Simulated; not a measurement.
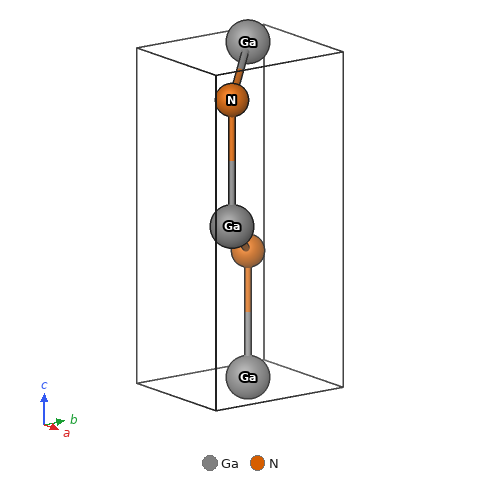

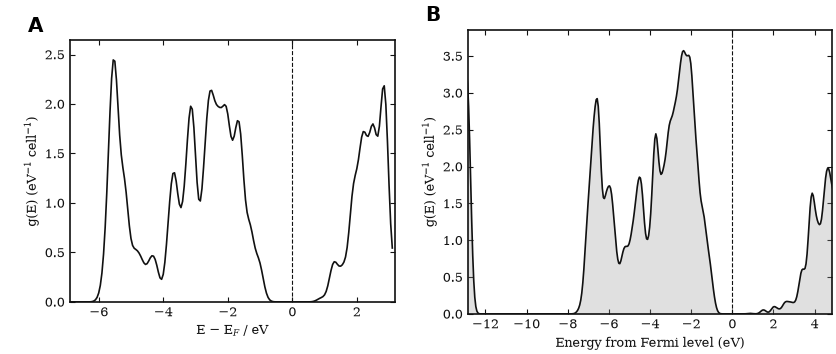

The first picture shows a structure, the second two computed total densities of states of different materials (energies from the Fermi level, put mid-gap where there is a gap; curves built from the levels of the k mesh are broadened by Gaussians of 0.3 to 0.4 eV). The structure was calculated with DFT, r2SCAN with spin-orbit coupling, plane waves, PAW.

Which plot belongs to the structure shown?

B. The structure is GaN, space group P6_3mc (No. 186), 4 atoms in the cell, wurtzite type, hydrostatic strain +3.0%, and the calculation gives a gap of 1.7 eV. The other plot: A is AlP, space group F-43m, 2 atoms in the cell, zincblende type, hydrostatic strain +4.0% (PBE, gap 1.8 eV).

Timing: of two timed runs behind this, the shorter needed 0.76 s of wall time and the longer 20 s, on 2 threads of AMD EPYC 7R13 (Zen 3), plus one NVIDIA H100 GPU for one of the runs. Shared hosts; development build.
